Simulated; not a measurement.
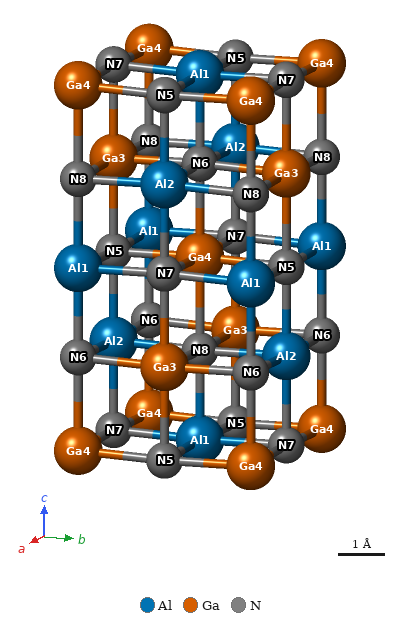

**Figure 1.** The input geometry (ball-and-stick view of the cell 2 times as large as that of the calculation, set on its symmetry axes, seen slightly off an axis; atoms are numbered from 1 in the order of the input).

# Run report: AlGaN$_{2}$, band-structure calculation

AlGaN$_{2}$ (8 atoms in the cell), computed with DFT, r2SCAN+rVV10, plane waves, PAW, no spin polarisation.

The structure was built on a prototype by a generator; it need not be a known phase. The geometry comes from this level: r2scan-rvv10. Figures and captions count atoms from 1; the log counts them from 0 in places.

**Log**
```
scf.n_extra_bands = 6 over 26 filled bands (N_el = 52.0): the run solves 32 bands
Engine: dft, aarch64-unknown-linux-gnu
Pseudopotentials: kind: paw
Pseudopotential: Al, paw, valence charge 3, recommended cutoff 500 eV (meta_gga), Al.paw
Pseudopotential: Ga, paw, valence charge 13, recommended cutoff 500 eV (meta_gga), Ga.paw
Pseudopotential: N, paw, valence charge 5, recommended cutoff 500 eV (meta_gga), N.paw
Functional definition: r2SCAN+rVV10
  parameter k0 = 0.174
  parameter k1 = 0.065
  parameter a1 = 4.9479
  exchange = r2scan_x(k0 = k0, k1 = k1, a1 = a1)
  correlation = r2scan_c + rvv10(11.95, 0.0093)
Crystal: 8 atoms, lattice volume = 70.257 Å³
Basis set: ecut = 500 eV, 1791 PW (Γ), exchange–correlation on 180×180×180 points (64 copies of the dense FFT grid, shifted against one another)
Bands: 32, of which v1, the nominal top of the filled ones, is band 26 counted from 1 (25 counted from 0)
Symmetry: 16 space group operations
Space group: I41/amd (ITA 141), of the structure as read, at distance tolerance 4.1e-5 Å
k-points: 102 of 1000
Non-local potential: Al, projectors of the file, l = 0: 2, l = 1: 2, l = 2: 1
Non-local potential: Ga, projectors of the file, l = 0: 2, l = 1: 2, l = 2: 3, l = 3: 1
Non-local potential: N, projectors of the file, l = 0: 2, l = 1: 2, l = 2: 1
PAW form: soft (Blöchl's): semilocal exchange-correlation on the pseudo side does not see the compensation charge
rVV10 density: all electrons in the spheres
PAW frozen core: Al, regenerated for the run's functional (the file was generated under x = pbe(κ = 0.804, μ = 0.2195149727645171), c = pbe(β = 0.06672455060314922))
PAW frozen core: Ga, regenerated for the run's functional (the file was generated under x = pbe(κ = 0.804, μ = 0.2195149727645171), c = pbe(β = 0.06672455060314922))
PAW frozen core: N, regenerated for the run's functional (the file was generated under x = pbe(κ = 0.804, μ = 0.2195149727645171), c = pbe(β = 0.06672455060314922))
PAW one-centre angular grid: Al, 302 points (default); XC on 160 Gauss nodes
PAW one-centre angular grid: Ga, 590 points (default); XC on 160 Gauss nodes
PAW one-centre angular grid: N, 302 points (default); XC on 160 Gauss nodes
Initial density: superposition of atomic densities (neutral atoms: chi_scale 0, normalization atom), corrected by the library's trained network
Initial wavefunctions: pseudopotential atomic-orbital guess
Functional: x = r2scan, c = r2scan + rvv10(b = 11.95, C = 0.0093); τ floored in thin density (d = 2e-4 eV/Å³)
SCF iter   1: F=—  HF=-10202.790642 eV  |F-HF|=—  |Δ(HF+E_count)|=         —  Δρ=1.21e-2  dr2=4.21e-2  dr2_τ=4.98e-1  ethr=1.77e-3  ⟨swp⟩=10.0  Hψ=16840  notcnv=0
preconditioner: auto → none  [insulator: Δε(μ)=2.735 eV  Ē_g=17.078 eV  σ=0.030 eV  W_gap=1.00  n_scr=14 (ndim 8)  ℏωp=31.9 eV  f_vac=0.000  D(μ)=0.00/eV (n_scr^D=0)  ε∞_Penn≈4.5]
SCF iter   2: F=—  HF=-10203.173534 eV  |F-HF|=—  |Δ(HF+E_count)|=   3.83e-1  Δρ=6.20e-3  dr2=1.73e-2  dr2_τ=3.63e-4  ethr=8.09e-5  ⟨swp⟩=3.1  Hψ=7579  notcnv=0  defer=176
SCF iter   3: F=—  HF=-10203.173965 eV  |F-HF|=—  |Δ(HF+E_count)|=   4.31e-4  Δρ=3.62e-3  dr2=3.53e-3  dr2_τ=4.53e-4  ethr=3.33e-5  ⟨swp⟩=2.0  Hψ=5770  notcnv=0  defer=176
SCF iter   4: F=—  HF=-10203.173641 eV  |F-HF|=—  |Δ(HF+E_count)|=   3.25e-4  Δρ=6.30e-4  dr2=1.84e-4  dr2_τ=7.89e-5  ethr=6.79e-6  ⟨swp⟩=2.5  Hψ=5882  notcnv=0  defer=176
SCF iter   5: F=—  HF=-10203.173624 eV  |F-HF|=—  |Δ(HF+E_count)|=   1.61e-5  Δρ=1.70e-4  dr2=2.07e-5  dr2_τ=1.33e-6  ethr=3.54e-7  ⟨swp⟩=2.0  Hψ=5708  notcnv=0  defer=176
SCF iter   6: F=—  HF=-10203.173621 eV  |F-HF|=—  |Δ(HF+E_count)|=   3.06e-6  Δρ=7.58e-5  dr2=3.81e-6  dr2_τ=3.48e-7  ethr=3.98e-8  ⟨swp⟩=2.0  Hψ=5715  notcnv=0  defer=176
SCF iter   7: F=—  HF=-10203.173621 eV  |F-HF|=—  |Δ(HF+E_count)|=   2.60e-7  Δρ=3.78e-5  dr2=1.01e-6  dr2_τ=1.49e-8  ethr=7.32e-9  ⟨swp⟩=2.0  Hψ=5293  notcnv=0  defer=176
SCF iter   8: F=—  HF=-10203.173621 eV  |F-HF|=—  |Δ(HF+E_count)|=   1.15e-7  Δρ=1.39e-5  dr2=1.42e-7  dr2_τ=3.39e-9  ethr=1.94e-9  ⟨swp⟩=2.0  Hψ=4037  notcnv=0  defer=176
SCF iter   9: F=-10203.173621 eV  HF=-10203.173621 eV  |F-HF|=2.52e-9  |Δ(HF+E_count)|=   1.84e-8  Δρ=2.44e-6  dr2=4.58e-9  dr2_τ=1.04e-10  ethr=1.92e-10  ⟨swp⟩=10.6  Hψ=12957  notcnv=0
SCF 1 converged in 9 iterations: F = -10203.173621 eV  dr2 = 4.58e-9
  greatest PAW one-centre occupation: 0.997 electrons in one spin orbital (limit 2), on the Ga atom at site 3 (counted from 0), in its partial waves of l = 2
NSCF: frozen V_eff on 9 k-points
SCF converged after 9 iterations
Free energy (F): -10203.173621 eV
Harris-Foulkes:  -10203.173621 eV  (|F-HF|=2.52e-9)
Internal energy: -10203.173621 eV  (E = F + TS)
E sigma→0 (E₀):  -10203.173621 eV
Fermi energy:    13.545917 eV
--- Per-component energies (eV) ---
  E_band       = 137.248801
  E_kinetic    = 825.309544
  E_local      = -4286.696541  (includes V_loc(G=0)·N_el)
  E_nonlocal   = 1065.717719
  E_hartree    = 1999.466463
  E_xc         = -439.998627
  E_vxc        = -528.084871  (∫ρ·V_xc dr)
  E_paw        = -5487.239403  (= ΣΔE_a)
  E_vpaw       = -965.995126  (= ΣTr[D̂ρ^β])
  E_aug_tail   = 0.000026  (compensation charges beyond the density's cutoff)
  E_vtau       = 28.066650  (kinetic-family band-sum trace: ∫τ·v_τ [+ j·A + Jᵃ·Aᵃ] dr)
  E_ewald      = -3878.188187
  E_core_change = -1.544614  (= ΣΔE_core)
  E_smearing   = -0.000000  (= −TS)
  E_closure    = 0.000000  (closes the sum)
  Σ components = -10203.173621   (vs F -10203.173621, Δ=0.00e0)
--- Forces (eV/Å), atoms counted from 1 ---
  atom   1  Al     0.00000000     0.00000000     0.00000000
  atom   2  Al     0.00000000     0.00000000     0.00000000
  atom   3  Ga     0.00000000     0.00000000     0.00000000
  atom   4  Ga     0.00000000    -0.00000000     0.00000000
  atom   5  N      0.00000000    -0.00000000    -0.00437681
  atom   6  N      0.00000000    -0.00000000     0.00437681
  atom   7  N      0.00000000    -0.00000000     0.00437681
  atom   8  N      0.00000000    -0.00000000    -0.00437681
  max |Σ_I F_I| component: 3.92e-18 eV/Å
--- Stress (GPa, compression-positive) ---
        0.019694      -0.000000      -0.000000
       -0.000000       0.019694      -0.000000
       -0.000000      -0.000000      -0.012113
  P = ⅓ Tr σ = 0.0091 GPa (0.091 kbar)
--- Band table (eV; the first three rows and the last of 102) ---
  k-point 0: bands = ["-6.1219", "-3.7670", "-3.5289", "-3.4985", "-2.1992", "-2.1992", "-2.1396", "-2.1395", "-2.0469", "-2.0469", "-2.0288", "-0.1888", "-0.1872", "-0.1321", "4.7513", "6.4977", "6.4977", "6.5238", "6.5238", "7.8896", "8.0470", "9.1554", "9.1554", "11.9290", "11.9290", "11.9405", "14.8906", "16.4038", "19.4485", "19.9042", "20.0555", "23.6371"]
  k-point 1: bands = ["-5.9847", "-3.7196", "-3.5040", "-3.4764", "-2.2099", "-2.1975", "-2.1515", "-2.1356", "-2.0703", "-2.0586", "-2.0189", "-0.4050", "-0.3605", "-0.2249", "4.8965", "5.8492", "5.8524", "6.9202", "6.9572", "8.4287", "8.6706", "8.8362", "9.2904", "11.2563", "11.7730", "11.9621", "15.4378", "16.9002", "19.9270", "20.0361", "20.1627", "22.4707"]
  k-point 2: bands = ["-5.5838", "-3.5945", "-3.4253", "-3.4050", "-2.2360", "-2.1927", "-2.1839", "-2.1265", "-2.1105", "-2.0901", "-2.0166", "-0.9197", "-0.8965", "-0.3692", "4.9322", "4.9547", "5.3432", "7.1997", "8.0022", "8.0690", "9.6897", "9.6924", "9.9347", "9.9911", "11.2630", "12.0313", "16.4562", "17.8664", "20.3410", "20.4850", "21.2601", "21.3041"]
  k-point 101: bands = ["-4.7168", "-4.7168", "-3.7252", "-3.7252", "-2.2395", "-2.2395", "-2.0836", "-2.0836", "-1.9858", "-1.9858", "-1.9747", "-1.9747", "-0.0477", "-0.0477", "4.7338", "4.7338", "8.3524", "8.3524", "9.1006", "9.1006", "9.1745", "9.1745", "10.3464", "10.3464", "10.4593", "10.4593", "14.9602", "14.9602", "19.4657", "19.4657", "19.5714", "19.5714"]
```

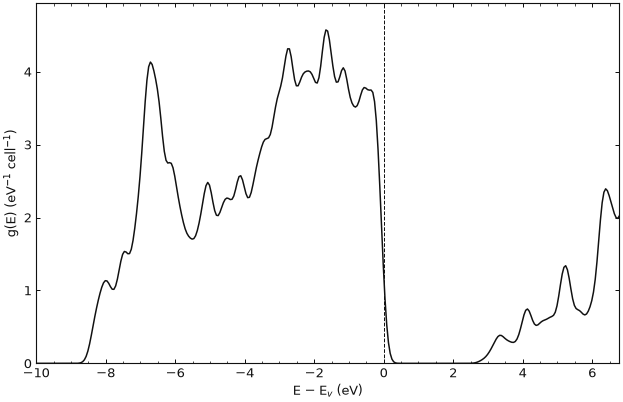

**Figure 2.** Density of states (the curve is built from the levels of the k mesh with Gaussians 0.3 eV wide, which also blur the band edges), with energies from the valence-band top. There is a gap of 2.78 eV on the k-point mesh. Small ripples come from the finite k-point mesh.

This output came from the following input.

**Input file**
```yaml
crystal:
  lattice:
    - [-2.0612577476, 2.0612577476, 4.1339412462]
    - [2.0612577476, -2.0612577476, 4.1339412462]
    - [2.0612577476, 2.0612577476, -4.1339412462]
  atoms:
    - { symbol: Al, position: [0.5, 0.5, 0.0] }
    - { symbol: Al, position: [0.25, 0.75, 0.5] }
    - { symbol: Ga, position: [0.75, 0.25, 0.5] }
    - { symbol: Ga, position: [0.0, 0.0, 0.0] }
    - { symbol: "N", position: [0.494108798, -0.005891202, 0.5] }
    - { symbol: "N", position: [0.255891202, 0.255891202, 0.0] }
    - { symbol: "N", position: [1.005891202, 0.505891202, 0.5] }
    - { symbol: "N", position: [0.744108798, 0.744108798, 0.0] }
kpoints:
  mp_grid: { grid: [10, 10, 10] }
  band_path:
    path:
      - [0.0, 0.0, 0.0]
      - [0.0, 0.0, 0.5]
      - [0.25, 0.25, 0.25]
      - [0.0, 0.5, 0.0]
      - [0.5, 0.5, -0.5]
      - [0.3121549914, 0.6878450086, -0.3121549914]
      - [-0.3121549914, 0.3121549914, 0.3121549914]
      - [-0.1243099829, 0.1243099829, 0.5]
      - [0.5, 0.5, -0.1243099829]
    npoints: 1
hamiltonian:
  xc: r2scan
  dispersion: rvv10
scf:
  occupations: { method: fermi_dirac, width: 0.03 }
  n_extra_bands: 6
output:
  forces: true
  stress: true
  eigenvalues: true
```

Command:
```bash
dft run input.yaml --threads 4 --pin off --max-ram 4608MiB --backend cpu --events-out ev --progress --plain --runs-dir out
```

**Key numbers**

- outcome: converged
- space group (tolerance 0.01 Å): I4₁/amd (141)
- electrons treated: 52
- free energy: −10203.1736 eV
- Fermi energy: 13.546 eV
- gap on the k-point mesh: 2.78 eV
- pressure: 0.01 GPa
- largest force (length of the vector): 0.004 eV/Å
- hardware: 4 threads of Arm Neoverse V2, 24 GiB of memory available, shared host
- wall time: 13 s (CPU time 48 s)
- peak memory: 0.95 GiB
